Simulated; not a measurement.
Run report: Si128, single-point calculation (part 2 of 2)

Si128 (Fd-3m, 128 atoms in the cell); DFT, r2SCAN, PAW, plane waves; cutoff 500 eV, 1×1×1 k-mesh, Fermi–Dirac smearing of 0.01 eV. The structure was built on a prototype by a generator.

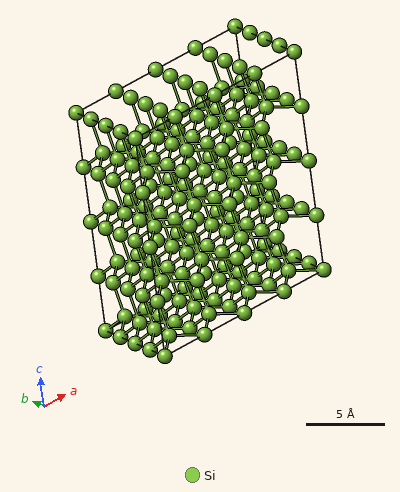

Fig. 1: The structure (ball-and-stick view of the cell of the calculation, seen slightly off an axis).

Output, continued
```
  k-point 0: bands = ["-6.3496", "-5.5082", "-5.5082", "-5.5082", "-5.5082", "-5.5082", "-5.5082", "-5.5082", "-5.5082", "-5.2108", ... 174 levels left out ..., "3.8437", "3.8437", "3.8437", "3.8437", "3.8437", "3.8437", "3.8437", "3.8437", "3.8437", "3.8437", "3.8437", "3.8437", "3.8437", "3.8437", "3.8437", "3.8437", "3.8437", "3.8437", "3.8437", "3.8437", "3.8437", "4.1791", "4.1791", "4.1791", "4.1791", "4.1791", "4.1791", "4.1791", "4.1791",
      "4.1791", "4.1791", "4.1791", "4.1791", "4.7686", "4.7686", "4.7686", "4.7686", "4.7686", "4.7686", "4.7686", "4.7686", "4.7686", "4.7686", "4.7686", "4.7686", "4.9033", "4.9033", "4.9033", "4.9033", "4.9033", "4.9033", "4.9033", "4.9033", "5.3715", "5.3715", "5.3715", "5.3715", "5.3715", "5.3715", "5.3715", "5.3715", "5.3715", "5.3715", "5.3715", "5.3715", "5.3715", "5.3715", "5.3715", "5.3715",
      "6.1795", "6.1795", "6.1795", "7.0693", "7.0693", "7.0693", "7.0693", "7.0693", "7.0693", "7.4843", "7.4843", "7.4843", "7.4843", "7.4843", "7.4843", "7.9073", "7.9073", "7.9073", "7.9073", "7.9073", "7.9073", "7.9073", "7.9073", "7.9073", "7.9073", "7.9073", "7.9073", "7.9073", "7.9073", "7.9073", "7.9073", "7.9073", "7.9073", "7.9073", "7.9073", "7.9073", "7.9073", "7.9073", "7.9073", "8.0421",
      "8.0421", "8.0421", "8.0421", "8.5265", "8.5265", "8.5265", "8.5265", "8.5265", "8.5265", "8.5265", "8.5265", "8.8853", "8.8853", "8.8853", "8.8853", "8.8853", "8.8853", "8.8853", "8.8853", "8.8853", "8.8853", "8.8853", "8.8853", "8.9119", "8.9119", "8.9119", "9.5985", "9.5985", "9.5985", "9.5985", "9.5985", "9.5985", "9.7360", "9.7360", "9.7360", "9.7360", "9.7360", "9.7360", "9.7360", "9.7360",
      "9.9125", "9.9125", "9.9125", "9.9125", "9.9125", "9.9125", "9.9125", "9.9125", "9.9125", "9.9125", "9.9125", "9.9125", "9.9125", "9.9125", "9.9125", "9.9125", "10.1512", "10.7517", "10.7517", "10.7517", "10.7517", "10.7517", "10.7517", "10.7517", "10.7517", "10.7517", "10.7517", "10.7517", "10.7517", "10.9561", "10.9561", "10.9561", "10.9561", "10.9561", "10.9561", "10.9561", "10.9561", "10.9561", "10.9561", "10.9561",
      "10.9561", "10.9561", "10.9561", "10.9561", "10.9561", "10.9561", "10.9561", "10.9561", "10.9561", "10.9561", "10.9561"]
--- Löwdin populations: 128 sites ---
  site symbol       q [e]
     0     Si      3.9609
     1     Si      3.9609
     2     Si      3.9609
     3     Si      3.9609
     4     Si      3.9609
     5     Si      3.9609
     6     Si      3.9609
     7     Si      3.9609
     8     Si      3.9609
     9     Si      3.9609
    10     Si      3.9609
    11     Si      3.9609
    12     Si      3.9609
    13     Si      3.9609
    14     Si      3.9609
    15     Si      3.9609
    16     Si      3.9609
    17     Si      3.9609
    18     Si      3.9609
    19     Si      3.9609
    20     Si      3.9609
    21     Si      3.9609
    22     Si      3.9609
    23     Si      3.9609
    24     Si      3.9609
    25     Si      3.9609
    26     Si      3.9609
    27     Si      3.9609
    28     Si      3.9609
    29     Si      3.9609
    30     Si      3.9609
    31     Si      3.9609
    32     Si      3.9609
    33     Si      3.9609
    34     Si      3.9609
    35     Si      3.9609
    36     Si      3.9609
    37     Si      3.9609
    38     Si      3.9609
    39     Si      3.9609
    40     Si      3.9609
    41     Si      3.9609
    42     Si      3.9609
    43     Si      3.9609
    44     Si      3.9609
    45     Si      3.9609
    46     Si      3.9609
    47     Si      3.9609
    48     Si      3.9609
    49     Si      3.9609
    50     Si      3.9609
    51     Si      3.9609
    52     Si      3.9609
    53     Si      3.9609
    54     Si      3.9609
    55     Si      3.9609
    56     Si      3.9609
    57     Si      3.9609
    58     Si      3.9609
    59     Si      3.9609
    60     Si      3.9609
    61     Si      3.9609
    62     Si      3.9609
    63     Si      3.9609
    64     Si      3.9609
    65     Si      3.9609
    66     Si      3.9609
    67     Si      3.9609
    68     Si      3.9609
    69     Si      3.9609
    70     Si      3.9609
    71     Si      3.9609
    72     Si      3.9609
    73     Si      3.9609
    74     Si      3.9609
    75     Si      3.9609
    76     Si      3.9609
    77     Si      3.9609
    78     Si      3.9609
    79     Si      3.9609
    80     Si      3.9609
    81     Si      3.9609
    82     Si      3.9609
    83     Si      3.9609
    84     Si      3.9609
    85     Si      3.9609
    86     Si      3.9609
    87     Si      3.9609
    88     Si      3.9609
    89     Si      3.9609
    90     Si      3.9609
    91     Si      3.9609
    92     Si      3.9609
    93     Si      3.9609
    94     Si      3.9609
    95     Si      3.9609
    96     Si      3.9609
    97     Si      3.9609
    98     Si      3.9609
    99     Si      3.9609
   100     Si      3.9609
   101     Si      3.9609
   102     Si      3.9609
   103     Si      3.9609
   104     Si      3.9609
   105     Si      3.9609
   106     Si      3.9609
   107     Si      3.9609
   108     Si      3.9609
   109     Si      3.9609
   110     Si      3.9609
   111     Si      3.9609
   112     Si      3.9609
   113     Si      3.9609
   114     Si      3.9609
   115     Si      3.9609
   116     Si      3.9609
   117     Si      3.9609
   118     Si      3.9609
   119     Si      3.9609
   120     Si      3.9609
   121     Si      3.9609
   122     Si      3.9609
   123     Si      3.9609
   124     Si      3.9609
   125     Si      3.9609
   126     Si      3.9609
   127     Si      3.9609
  spilling = 0.009766 (of n_electrons = 512.000000)
```

This output came from the following input.

Input file
```yaml
crystal:
  lattice:
    - [0.000000, 10.865579, 10.865579]
    - [10.865579, 0.000000, 10.865579]
    - [10.865579, 10.865579, 0.000000]
  atoms:
    - { symbol: Si, position: [0.000000, 0.000000, 0.000000] }
    - { symbol: Si, position: [0.500000, 0.000000, 0.000000] }
    - { symbol: Si, position: [0.000000, 0.500000, 0.000000] }
    - { symbol: Si, position: [0.000000, 0.000000, 0.500000] }
    - { symbol: Si, position: [0.250000, 0.250000, 0.250000] }
    - { symbol: Si, position: [0.500000, 0.500000, 0.000000] }
    - { symbol: Si, position: [0.500000, 0.000000, 0.500000] }
    - { symbol: Si, position: [0.750000, 0.250000, 0.250000] }
    - { symbol: Si, position: [0.000000, 0.500000, 0.500000] }
    - { symbol: Si, position: [0.250000, 0.750000, 0.250000] }
    - { symbol: Si, position: [0.250000, 0.250000, 0.750000] }
    - { symbol: Si, position: [0.500000, 0.500000, 0.500000] }
    - { symbol: Si, position: [0.750000, 0.750000, 0.250000] }
    - { symbol: Si, position: [0.750000, 0.250000, 0.750000] }
    - { symbol: Si, position: [0.250000, 0.750000, 0.750000] }
    - { symbol: Si, position: [0.750000, 0.750000, 0.750000] }
    - { symbol: Si, position: [0.062500, 0.062500, 0.062500] }
    - { symbol: Si, position: [0.562500, 0.062500, 0.062500] }
    - { symbol: Si, position: [0.062500, 0.562500, 0.062500] }
    - { symbol: Si, position: [0.062500, 0.062500, 0.562500] }
    - { symbol: Si, position: [0.312500, 0.312500, 0.312500] }
    - { symbol: Si, position: [0.562500, 0.562500, 0.062500] }
    - { symbol: Si, position: [0.562500, 0.062500, 0.562500] }
    - { symbol: Si, position: [0.812500, 0.312500, 0.312500] }
    - { symbol: Si, position: [0.062500, 0.562500, 0.562500] }
    - { symbol: Si, position: [0.312500, 0.812500, 0.312500] }
    - { symbol: Si, position: [0.312500, 0.312500, 0.812500] }
    - { symbol: Si, position: [0.562500, 0.562500, 0.562500] }
    - { symbol: Si, position: [0.812500, 0.812500, 0.312500] }
    - { symbol: Si, position: [0.812500, 0.312500, 0.812500] }
    - { symbol: Si, position: [0.312500, 0.812500, 0.812500] }
    - { symbol: Si, position: [0.812500, 0.812500, 0.812500] }
    - { symbol: Si, position: [0.000000, 0.000000, 0.250000] }
    - { symbol: Si, position: [0.250000, 0.250000, 0.000000] }
    - { symbol: Si, position: [0.500000, 0.000000, 0.250000] }
    - { symbol: Si, position: [0.750000, 0.250000, 0.000000] }
    - { symbol: Si, position: [0.000000, 0.500000, 0.250000] }
    - { symbol: Si, position: [0.250000, 0.750000, 0.000000] }
    - { symbol: Si, position: [0.000000, 0.000000, 0.750000] }
    - { symbol: Si, position: [0.250000, 0.250000, 0.500000] }
    - { symbol: Si, position: [0.500000, 0.500000, 0.250000] }
    - { symbol: Si, position: [0.750000, 0.750000, 0.000000] }
    - { symbol: Si, position: [0.500000, 0.000000, 0.750000] }
    - { symbol: Si, position: [0.750000, 0.250000, 0.500000] }
    - { symbol: Si, position: [0.000000, 0.500000, 0.750000] }
    - { symbol: Si, position: [0.250000, 0.750000, 0.500000] }
    - { symbol: Si, position: [0.500000, 0.500000, 0.750000] }
    - { symbol: Si, position: [0.750000, 0.750000, 0.500000] }
    - { symbol: Si, position: [0.062500, 0.062500, 0.312500] }
    - { symbol: Si, position: [0.312500, 0.312500, 0.062500] }
    - { symbol: Si, position: [0.562500, 0.062500, 0.312500] }
    - { symbol: Si, position: [0.812500, 0.312500, 0.062500] }
    - { symbol: Si, position: [0.062500, 0.562500, 0.312500] }
    - { symbol: Si, position: [0.312500, 0.812500, 0.062500] }
    - { symbol: Si, position: [0.062500, 0.062500, 0.812500] }
    - { symbol: Si, position: [0.312500, 0.312500, 0.562500] }
    - { symbol: Si, position: [0.562500, 0.562500, 0.312500] }
    - { symbol: Si, position: [0.812500, 0.812500, 0.062500] }
    - { symbol: Si, position: [0.562500, 0.062500, 0.812500] }
    - { symbol: Si, position: [0.812500, 0.312500, 0.562500] }
    - { symbol: Si, position: [0.062500, 0.562500, 0.812500] }
    - { symbol: Si, position: [0.312500, 0.812500, 0.562500] }
    - { symbol: Si, position: [0.562500, 0.562500, 0.812500] }
    - { symbol: Si, position: [0.812500, 0.812500, 0.562500] }
    - { symbol: Si, position: [0.000000, 0.250000, 0.000000] }
    - { symbol: Si, position: [0.250000, 0.000000, 0.250000] }
    - { symbol: Si, position: [0.500000, 0.250000, 0.000000] }
    - { symbol: Si, position: [0.750000, 0.000000, 0.250000] }
    - { symbol: Si, position: [0.000000, 0.750000, 0.000000] }
    - { symbol: Si, position: [0.000000, 0.250000, 0.500000] }
    - { symbol: Si, position: [0.250000, 0.500000, 0.250000] }
    - { symbol: Si, position: [0.500000, 0.750000, 0.000000] }
    - { symbol: Si, position: [0.250000, 0.000000, 0.750000] }
    - { symbol: Si, position: [0.500000, 0.250000, 0.500000] }
    - { symbol: Si, position: [0.750000, 0.500000, 0.250000] }
    - { symbol: Si, position: [0.750000, 0.000000, 0.750000] }
    - { symbol: Si, position: [0.000000, 0.750000, 0.500000] }
    - { symbol: Si, position: [0.250000, 0.500000, 0.750000] }
    - { symbol: Si, position: [0.500000, 0.750000, 0.500000] }
    - { symbol: Si, position: [0.750000, 0.500000, 0.750000] }
    - { symbol: Si, position: [0.062500, 0.312500, 0.062500] }
    - { symbol: Si, position: [0.312500, 0.062500, 0.312500] }
    - { symbol: Si, position: [0.562500, 0.312500, 0.062500] }
    - { symbol: Si, position: [0.812500, 0.062500, 0.312500] }
    - { symbol: Si, position: [0.062500, 0.812500, 0.062500] }
    - { symbol: Si, position: [0.062500, 0.312500, 0.562500] }
    - { symbol: Si, position: [0.312500, 0.562500, 0.312500] }
    - { symbol: Si, position: [0.562500, 0.812500, 0.062500] }
    - { symbol: Si, position: [0.312500, 0.062500, 0.812500] }
    - { symbol: Si, position: [0.562500, 0.312500, 0.562500] }
    - { symbol: Si, position: [0.812500, 0.562500, 0.312500] }
    - { symbol: Si, position: [0.812500, 0.062500, 0.812500] }
    - { symbol: Si, position: [0.062500, 0.812500, 0.562500] }
    - { symbol: Si, position: [0.312500, 0.562500, 0.812500] }
    - { symbol: Si, position: [0.562500, 0.812500, 0.562500] }
    - { symbol: Si, position: [0.812500, 0.562500, 0.812500] }
    - { symbol: Si, position: [0.250000, 0.000000, 0.000000] }
    - { symbol: Si, position: [0.750000, 0.000000, 0.000000] }
    - { symbol: Si, position: [0.000000, 0.250000, 0.250000] }
    - { symbol: Si, position: [0.250000, 0.500000, 0.000000] }
    - { symbol: Si, position: [0.250000, 0.000000, 0.500000] }
    - { symbol: Si, position: [0.500000, 0.250000, 0.250000] }
    - { symbol: Si, position: [0.750000, 0.500000, 0.000000] }
    - { symbol: Si, position: [0.750000, 0.000000, 0.500000] }
    - { symbol: Si, position: [0.000000, 0.750000, 0.250000] }
    - { symbol: Si, position: [0.000000, 0.250000, 0.750000] }
    - { symbol: Si, position: [0.250000, 0.500000, 0.500000] }
    - { symbol: Si, position: [0.500000, 0.750000, 0.250000] }
    - { symbol: Si, position: [0.500000, 0.250000, 0.750000] }
    - { symbol: Si, position: [0.750000, 0.500000, 0.500000] }
    - { symbol: Si, position: [0.000000, 0.750000, 0.750000] }
    - { symbol: Si, position: [0.500000, 0.750000, 0.750000] }
    - { symbol: Si, position: [0.312500, 0.062500, 0.062500] }
    - { symbol: Si, position: [0.812500, 0.062500, 0.062500] }
    - { symbol: Si, position: [0.062500, 0.312500, 0.312500] }
    - { symbol: Si, position: [0.312500, 0.562500, 0.062500] }
    - { symbol: Si, position: [0.312500, 0.062500, 0.562500] }
    - { symbol: Si, position: [0.562500, 0.312500, 0.312500] }
    - { symbol: Si, position: [0.812500, 0.562500, 0.062500] }
    - { symbol: Si, position: [0.812500, 0.062500, 0.562500] }
    - { symbol: Si, position: [0.062500, 0.812500, 0.312500] }
    - { symbol: Si, position: [0.062500, 0.312500, 0.812500] }
    - { symbol: Si, position: [0.312500, 0.562500, 0.562500] }
    - { symbol: Si, position: [0.562500, 0.812500, 0.312500] }
    - { symbol: Si, position: [0.562500, 0.312500, 0.812500] }
    - { symbol: Si, position: [0.812500, 0.562500, 0.562500] }
    - { symbol: Si, position: [0.062500, 0.812500, 0.812500] }
    - { symbol: Si, position: [0.562500, 0.812500, 0.812500] }
kpoints:
  mp_grid: { grid: [1, 1, 1] }
hamiltonian:
  xc: r2scan
scf:
  occupations: { method: fermi_dirac, width: 0.01 }
output:
  forces: true
  eigenvalues: true
  populations: true
  eigenstates: { kpoints: [[0, 0, 0]], e_range: [-6.0, 6.0], localisation: true }
```

Summary

| quantity | value |
| --- | --- |
| outcome | converged |
| space group (tolerance 0.01 Å) | Fd-3m (227) |
| electrons treated | 512 |
| free energy | −81788.9669 eV |
| Fermi energy | 6.621 eV |
| largest force (length of the vector) | under 0.001 eV/Å |
| hardware | 7 CPU threads, shared host |
| wall time | 59 s (CPU time 6.3 min) |
| peak memory | 12 GiB |

Remarks

The k-point mesh may be coarse for a cell of this size, so the results may not be converged.
